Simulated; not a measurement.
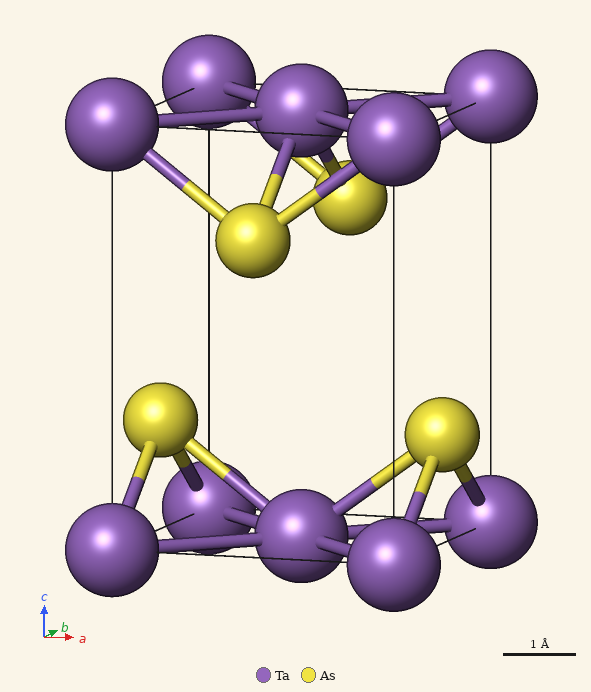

View slightly off an axis, drawn as a ball-and-stick model. The outline marks the conventional unit cell. Cell: a = 4.18 Å, b = 4.18 Å, c = 6.04 Å, α = 90.00°, β = 90.00°, γ = 90.00°.

The starting point was a structure type filled with these elements by a generator (whether the compound takes this form wasn't checked). Earlier steps of the study may have refined or changed the cell and positions. A calculation with the program used it as input.

> Describe the crystal.

The material is TaAs. The structure has P4/nmm (No. 129) symmetry and a primitive tetragonal lattice. The cell comprises 2 formula units: 2 Ta, 2 As. The coordination shell of Ta holds four Ta and four As (about 3.0 Å to Ta, 2.6 Å to As). Each As atom has four Ta at about 2.6 Å around it. The contacts within bonding distance build TaAs layers parallel to (001).

Setup: DFT PBE, scalar-relativistic, plane waves, PAW; an energy cutoff of 420 eV, k-point mesh 12×12×8, Gaussian smearing of 0.1 eV, no spin polarisation.

> Does it come out as a metal, or with a gap?

No gap: in this calculation bands cross the Fermi level.

> What are the atomic charges by Bader's partition?

Ta +0.99 e; As -0.99 e.

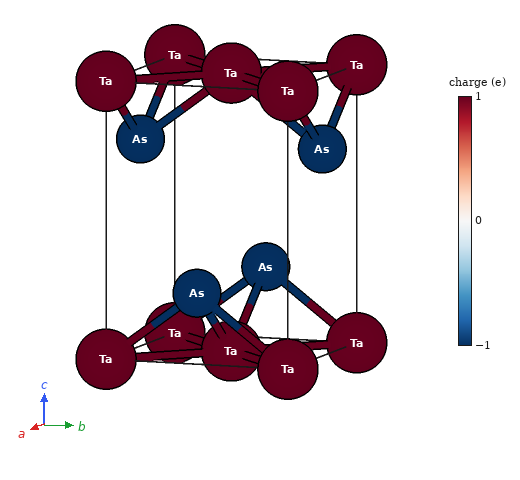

The atoms coloured by those charges. The run's cell of 4 atoms is drawn.

> Is this the optimised geometry for these settings?

Yes. All forces vanish to within 0.01 eV/Å. The pressure is 0.0 GPa, close to zero.

The PBE single point behind this (4 atoms in its input) took 2.4 min of wall time on one thread of Arm Neoverse V1, with a peak memory of 0.79 GiB. Command: `dft run input.yaml --threads 1 --pin off --max-ram 2048MiB --backend cpu --events-out ev --progress --plain --runs-dir out`. The host was shared with other jobs. The program was a development build.
